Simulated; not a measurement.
**Geometry relaxation of SiO₂ (part 1 of 2)**

System: SiO₂ (disordered cell, 21 atoms in the cell).
Method: DFT PBE, scalar-relativistic, plane waves, PAW, no spin polarisation.

It belongs to a series of runs on one base structure; here: the last frame of the dynamics, relaxed further on a centred mesh. Figures and captions count atoms from 1; the log counts them from 0 in places.

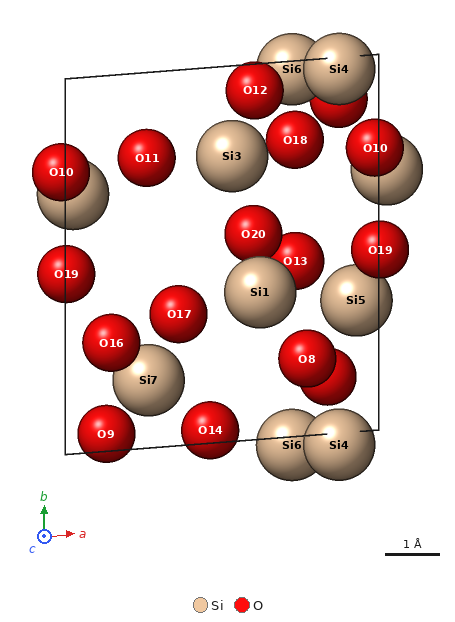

The starting structure (spheres-only view of the cell of the calculation, along the c axis; atoms are numbered from 1 in the order of the input). An atom can appear more than once, as a periodic image.

The input:
```yaml
crystal:
  lattice:
    - [5.9852268746, 0.2208573345, -0.5780790453]
    - [0.2403066331, 7.0659472981, 0.1859370414]
    - [-0.578612866, 0.1752491059, 6.7248281826]
  atoms:
    - { symbol: Si, position: [0.6219977604, 0.3914380985, 0.9495541361] }
    - { symbol: Si, position: [0.0251175246, 0.6922991255, 0.6119518573] }
    - { symbol: Si, position: [0.5322434947, 0.7597556089, 0.656103767] }
    - { symbol: Si, position: [0.873306339, 0.96938352, 0.9184493931] }
    - { symbol: Si, position: [0.9284349983, 0.3497583561, 0.3439752315] }
    - { symbol: Si, position: [0.723179566, 0.9784387397, 0.3095705173] }
    - { symbol: Si, position: [0.2661285203, 0.1805406265, 0.082893724] }
    - { symbol: O, position: [0.771889551, 0.2051925631, 0.9195679897] }
    - { symbol: O, position: [0.1317023155, 0.0467272049, 0.9251885963] }
    - { symbol: O, position: [0.9869000846, 0.752596185, 0.8275485755] }
    - { symbol: O, position: [0.2599372957, 0.7729019342, 0.5511313819] }
    - { symbol: O, position: [0.6040367159, 0.9297974288, 0.7943848093] }
    - { symbol: O, position: [0.7335707474, 0.4675836505, 0.1722567666] }
    - { symbol: O, position: [0.4622322804, 0.0345501637, 0.2238282902] }
    - { symbol: O, position: [0.8717357866, 0.8897541838, 0.1564973506] }
    - { symbol: O, position: [0.1473143268, 0.2881065603, 0.2493796124] }
    - { symbol: O, position: [0.3614249451, 0.3502118634, 0.958009651] }
    - { symbol: O, position: [0.7320880622, 0.7901387327, 0.4825626581] }
    - { symbol: O, position: [0.0036456616, 0.480237247, 0.5357900104] }
    - { symbol: O, position: [0.6001392711, 0.5480545166, 0.7581176211] }
    - { symbol: O, position: [0.8363235326, 0.152951772, 0.4317057769] }
  symmetry: { detect: false }
basis:
  ecutwfc: 420
kpoints:
  mp_grid: { grid: [3, 2, 2] }
hamiltonian:
  xc: pbe
scf:
  occupations: { method: gaussian, width: 0.1 }
  lower_state_search: "off"
output:
  forces: true
  stress: true
  eigenvalues: true
relax:
  adjacent_minimum: "off"
  f_tol: 0.04
  max_steps: 25
  cell: { stress_tol: 0.3 }
```

Command:
```bash
dft run input.yaml --threads 2 --pin off --max-ram 5120MiB --backend cpu --events-out ev --progress --plain --runs-dir out
```

The program's output:
```
Engine: dft, x86_64-unknown-linux-gnu
Pseudopotentials: kind: paw
Pseudopotential: Si, paw, valence charge 4, recommended cutoff 420 eV (normal), Si.paw
Pseudopotential: O, paw, valence charge 6, recommended cutoff 420 eV (normal), O.paw
Functional definition: PBE
  parameter kappa = 0.804
  parameter beta = 0.06672455060314922
  exchange = pbe_x(kappa = kappa, mu = beta*pi^2/3)
  correlation = pbe_c(beta = beta)
Crystal: 21 atoms, lattice volume = 281.438 Å³
Basis set: ecut = 420 eV, 5477 PW (Γ), exchange–correlation on 90×96×96 points (8 copies of the dense FFT grid, shifted against one another)
Bands: 77, of which v1, the nominal top of the filled ones, is band 56 counted from 1 (55 counted from 0)
Symmetry: 1 space group operations
k-points: 8 of 12 (time reversal used)
Non-local potential: Si, projectors of the file, l = 0: 2, l = 1: 2, l = 2: 2
Non-local potential: O, projectors of the file, l = 0: 2, l = 1: 2, l = 2: 1
PAW form: soft (Blöchl's): semilocal exchange-correlation on the pseudo side does not see the compensation charge
PAW one-centre angular grid: Si, 110 points (default); XC on 64 Gauss nodes
PAW one-centre angular grid: O, 110 points (default); XC on 64 Gauss nodes
Initial density: superposition of atomic densities (neutral atoms: chi_scale 0, normalization atom), corrected by the library's trained network
Initial wavefunctions: pseudopotential atomic-orbital guess
Functional: x = pbe(κ = 0.804, μ = 0.2195149727645171), c = pbe(β = 0.06672455060314922)
SCF iter   1: F=—  HF=-12414.475180 eV  |F-HF|=—  |Δ(HF+E_count)|=         —  Δρ=2.68e-3  dr2=1.65e-2  ethr=1.77e-3  ⟨swp⟩=6.0  Hψ=3020  notcnv=0  defer=58
preconditioner: auto → Resta (q_TF=auto, 2.340 Å⁻¹)  ε∞=3.1  [insulator: Δε(μ)=3.789 eV  Ē_g=16.147 eV  σ=0.100 eV  W_gap=1.00  n_scr=64 (ndim 8)  ℏωp=23.4 eV  f_vac=0.185  D(μ)=0.00/eV (n_scr^D=0)  ε∞_Penn≈3.1]
SCF iter   2: F=—  HF=-12414.477098 eV  |F-HF|=—  |Δ(HF+E_count)|=   1.92e-3  Δρ=1.36e-3  dr2=3.49e-3  ethr=1.47e-5  ⟨swp⟩=2.1  Hψ=1041  notcnv=0  defer=62
SCF iter   3: F=—  HF=-12414.477782 eV  |F-HF|=—  |Δ(HF+E_count)|=   6.85e-4  Δρ=5.21e-4  dr2=8.59e-4  ethr=3.12e-6  ⟨swp⟩=2.2  Hψ=878  notcnv=0  defer=62
SCF iter   4: F=—  HF=-12414.477655 eV  |F-HF|=—  |Δ(HF+E_count)|=   1.27e-4  Δρ=1.37e-4  dr2=5.64e-5  ethr=7.67e-7  ⟨swp⟩=2.0  Hψ=816  notcnv=0  defer=62
SCF iter   5: F=—  HF=-12414.477497 eV  |F-HF|=—  |Δ(HF+E_count)|=   1.58e-4  Δρ=6.82e-5  dr2=1.22e-5  ethr=5.04e-8  ⟨swp⟩=2.0  Hψ=842  notcnv=0  defer=62
SCF iter   6: F=—  HF=-12414.477497 eV  |F-HF|=—  |Δ(HF+E_count)|=   9.73e-8  Δρ=2.38e-5  dr2=1.41e-6  ethr=1.09e-8  ⟨swp⟩=2.0  Hψ=856  notcnv=0  defer=64
SCF iter   7: F=—  HF=-12414.477497 eV  |F-HF|=—  |Δ(HF+E_count)|=   1.43e-7  Δρ=8.06e-6  dr2=1.87e-7  ethr=1.26e-9  ⟨swp⟩=2.0  Hψ=842  notcnv=0  defer=64
SCF iter   8: F=-12414.477497 eV  HF=-12414.477497 eV  |F-HF|=3.51e-8  |Δ(HF+E_count)|=   2.35e-8  Δρ=5.06e-6  dr2=5.89e-8  ethr=8.93e-11  ⟨swp⟩=16.5  Hψ=3351  notcnv=0
SCF 1 converged in 8 iterations: F = -12414.477497 eV  dr2 = 5.89e-8
  greatest PAW one-centre occupation: 0.866 electrons in one spin orbital (limit 2), on the O atom at site 11 (counted from 0), in its partial waves of l = 0
relax step   1: F+E_penalty+E_count = -12414.47749675 eV  Δ(F+E_penalty+E_count) = +0.000e0 eV  max|allowed force component| = 4.045e-2 eV/Å  Δτ_max = 0.0000 Å  P = -0.033 GPa  Ω = 281.438 Å³  (8 SCF iters, dr2 threshold 1.00e-7 eV, accepted)
Crystal: 21 atoms, lattice volume = 281.504 Å³
Basis set: ecut = 420 eV, 5479 PW (Γ), exchange–correlation on 90×96×96 points (8 copies of the dense FFT grid, shifted against one another)
Initial density: handed on by an earlier stage of this run
Initial wavefunctions: those handed on with the density
iter 1 solved again at ethr=2.07e-7 eV; its pass at ethr=3.10e-3 eV (dr2=2.32e-4 eV) is discarded
SCF iter   1: F=—  HF=-12414.478115 eV  |F-HF|=—  |Δ(HF+E_count)|=         —  Δρ=3.88e-4  dr2=2.42e-4  ethr=2.07e-7  ⟨swp⟩=3.0  Hψ=2550  notcnv=0
preconditioner: auto → Resta (q_TF=auto, 2.340 Å⁻¹)  ε∞=3.1  [insulator: Δε(μ)=3.758 eV  Ē_g=16.155 eV  σ=0.100 eV  W_gap=1.00  n_scr=64 (ndim 8)  ℏωp=23.4 eV  f_vac=0.183  D(μ)=0.00/eV (n_scr^D=0)  ε∞_Penn≈3.1]
SCF iter   2: F=—  HF=-12414.478078 eV  |F-HF|=—  |Δ(HF+E_count)|=   3.72e-5  Δρ=2.05e-4  dr2=6.64e-5  ethr=2.07e-7  ⟨swp⟩=1.4  Hψ=742  notcnv=0
SCF iter   3: F=—  HF=-12414.477922 eV  |F-HF|=—  |Δ(HF+E_count)|=   1.56e-4  Δρ=5.33e-5  dr2=5.94e-6  ethr=5.93e-8  ⟨swp⟩=2.2  Hψ=939  notcnv=0
SCF iter   4: F=—  HF=-12414.477921 eV  |F-HF|=—  |Δ(HF+E_count)|=   1.06e-6  Δρ=1.60e-5  dr2=4.77e-7  ethr=5.30e-9  ⟨swp⟩=2.0  Hψ=973  notcnv=0
SCF iter   5: F=-12414.477921 eV  HF=-12414.477921 eV  |F-HF|=7.48e-9  |Δ(HF+E_count)|=   1.39e-7  Δρ=3.69e-6  dr2=3.77e-8  ethr=9.13e-11  ⟨swp⟩=10.1  Hψ=3123  notcnv=0
SCF 2 converged in 5 iterations: F = -12414.477921 eV  dr2 = 3.77e-8
relax step   2: F+E_penalty+E_count = -12414.47792078 eV  Δ(F+E_penalty+E_count) = -4.240e-4 eV  max|allowed force component| = 3.292e-2 eV/Å  Δτ_max = 0.0045 Å  P = -0.019 GPa  Ω = 281.504 Å³  energy of the carried Pulay correction = -2.367e-4 eV  (5 SCF iters, dr2 threshold 1.02e-7 eV, accepted)
Initial wavefunctions: pseudopotential atomic-orbital guess (no wavefunctions were taken with the density)
iter 1 solved again at ethr=1.17e-7 eV; its pass at ethr=3.10e-3 eV (dr2=1.31e-4 eV) is discarded
SCF iter   1: F=—  HF=-12414.478060 eV  |F-HF|=—  |Δ(HF+E_count)|=         —  Δρ=1.66e-5  dr2=7.86e-8  ethr=1.17e-7  ⟨swp⟩=3.8  Hψ=4971  notcnv=0
preconditioner: auto → Resta (q_TF=auto, 2.340 Å⁻¹)  ε∞=3.1  [insulator: Δε(μ)=3.757 eV  Ē_g=16.155 eV  σ=0.100 eV  W_gap=1.00  n_scr=64 (ndim 8)  ℏωp=23.4 eV  f_vac=0.183  D(μ)=0.00/eV (n_scr^D=0)  ε∞_Penn≈3.1]
SCF iter   2: F=—  HF=-12414.477938 eV  |F-HF|=—  |Δ(HF+E_count)|=   1.22e-4  Δρ=8.37e-6  dr2=2.29e-8  ethr=7.02e-11  ⟨swp⟩=3.0  Hψ=1218  notcnv=0
SCF iter   3: F=-12414.477945 eV  HF=-12414.477944 eV  |F-HF|=8.58e-7  |Δ(HF+E_count)|=   6.32e-6  Δρ=3.05e-6  dr2=5.73e-9  ethr=6.75e-12  ⟨swp⟩=9.9  Hψ=2744  notcnv=0
SCF 3 converged in 3 iterations: F = -12414.477945 eV  dr2 = 5.73e-9
relax step   3: F+E_penalty+E_count = -12414.47794527 eV  Δ(F+E_penalty+E_count) = -2.448e-5 eV  max|allowed force component| = 3.292e-2 eV/Å  Δτ_max = 0.0000 Å  P = -0.018 GPa  Ω = 281.504 Å³  stress off target by 6.07e-2 GPa  SCF on the basis re-selected at this cell (its energy is not comparable with the rows above)  (3 SCF iters)
```

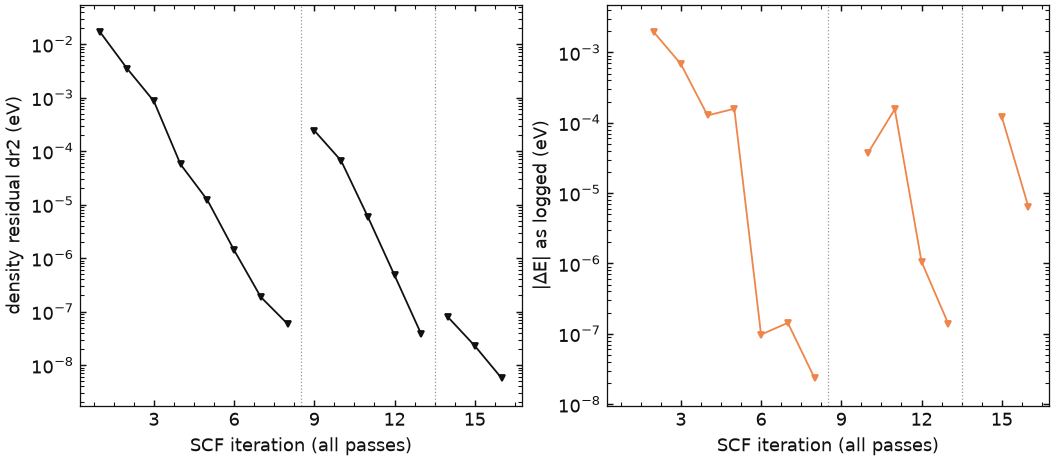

Convergence of the self-consistent field: density residual dr2 and size of the energy change against the SCF iteration. The dotted lines part the SCF passes of the relaxation: geometry steps, rejected trials and re-solves on a re-selected basis. The passes take 8, 5 and 3 iterations.

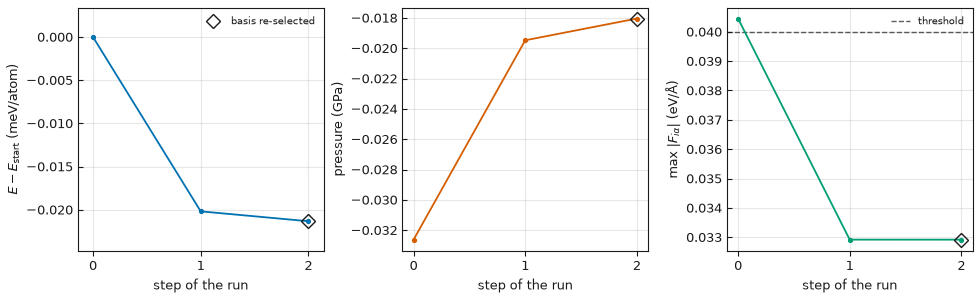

Progress of the relaxation, step by step (the first geometry is step 0 here and step 1 in the log). O21 moves most relative to the cell: 0.004 Å. By element the largest moves are O 0.004 Å, Si 0.003 Å. Over 1 geometry step the energy falls by next to nothing (0.0 meV per atom). Largest force component: 0.04 eV/Å at the start, 0.033 eV/Å at the end. The pressure goes from −0.03 to −0.02 GPa. A last SCF at the same geometry on a re-selected plane-wave basis shifts the energy by next to nothing (0.0 meV per atom). (Atoms are counted from 1 in the order of the input.)

```
basis re-selected at this cell: Δ(F+E_penalty+E_count) = -2.448e-5 eV, ΔP = +0.001 GPa vs the last step (what re-selecting the basis moved, of the pressure what is left beyond the Pulay correction that the steps carried, after the strain that the cell walked since its last selection, with what the two solves' SCF thresholds leave and, on support functions, any second-order correction that the steps lacked; it is no measure of the basis error at this ecutwfc). This SCF's stress stands 6.07e-2 GPa from its target on what of the cell is left free (relax.cell.stress_tol is 3.00e-1 GPa) and its largest allowed force component is 3.29e-2 eV/Å (relax.f_tol is 4.00e-2 eV/Å): within both
SCF converged after 3 iterations
Free energy (F): -12414.477945 eV
Harris-Foulkes:  -12414.477944 eV  (|F-HF|=8.58e-7)
Internal energy: -12414.477945 eV  (E = F + TS)
E sigma→0 (E₀):  -12414.477945 eV
Fermi energy:    4.691049 eV
--- Per-component energies (eV) ---
  E_band       = -530.178567
  E_kinetic    = 2806.644303
  E_local      = -7749.277852  (includes V_loc(G=0)·N_el)
  E_nonlocal   = 837.011138
  E_hartree    = 2882.604851
  E_xc         = -1428.030278
  E_vxc        = -1657.642511  (∫ρ·V_xc dr)
  E_paw        = -5814.995840  (= ΣΔE_a)
  E_vpaw       = -532.159404  (= ΣTr[D̂ρ^β])
  E_aug_tail   = 0.035766  (compensation charges beyond the density's cutoff)
  E_ewald      = -3948.470033
  E_smearing   = -0.000000  (= −TS)
  E_closure    = 0.000000  (closes the sum)
  Σ components = -12414.477945   (vs F -12414.477945, Δ=0.00e0)
--- Forces (eV/Å), atoms counted from 1 ---
  atom   1  Si    -0.02496852     0.00127410     0.01444527
  atom   2  Si     0.00496397    -0.01086777    -0.00105920
  atom   3  Si    -0.01811550     0.00460896     0.00347822
  atom   4  Si    -0.00309200    -0.00666502     0.00432813
  atom   5  Si    -0.00523625     0.00165476     0.01861015
  atom   6  Si     0.01723405     0.01644633     0.00912163
  atom   7  Si    -0.01994207    -0.00246061    -0.03291785
  atom   8  O     -0.00066425    -0.00753294     0.00707212
  atom   9  O      0.00804652     0.02519470    -0.00156684
  atom  10  O      0.00749244    -0.00069746     0.00429371
  atom  11  O      0.00013641    -0.02212209     0.02714285
  atom  12  O      0.00127381     0.01487339    -0.01804188
  atom  13  O      0.00399972     0.01131187    -0.01780014
  atom  14  O     -0.01843841    -0.02569116     0.01749389
  atom  15  O      0.00027139     0.00313844     0.00479166
  atom  16  O      0.01855958    -0.00992616     0.00644880
  atom  17  O      0.01027223    -0.01545890     0.02370007
  atom  18  O     -0.00578064     0.00501391    -0.00108839
  atom  19  O      0.00243101     0.00832703    -0.02156579
  atom  20  O      0.02717843    -0.00255276    -0.02647377
  atom  21  O     -0.00559793     0.01212443    -0.02042772
  max |Σ_I F_I| component: 2.40e-5 eV/Å
--- Stress (GPa, compression-positive) ---
        0.011265       0.004643       0.017976
        0.004641      -0.053160      -0.016663
        0.017973      -0.016668      -0.012239
  P = ⅓ Tr σ = -0.0180 GPa (-0.180 kbar)
--- Band table (eV; the first three rows and the last of 8) ---
```

A run of the PBE cell relaxation behind this (21 atoms in its input) took 18 s on 2 threads of Intel Xeon Platinum 8375C (Ice Lake), with a peak memory of 0.74 GiB. The host was shared with other jobs. The program was a development build.
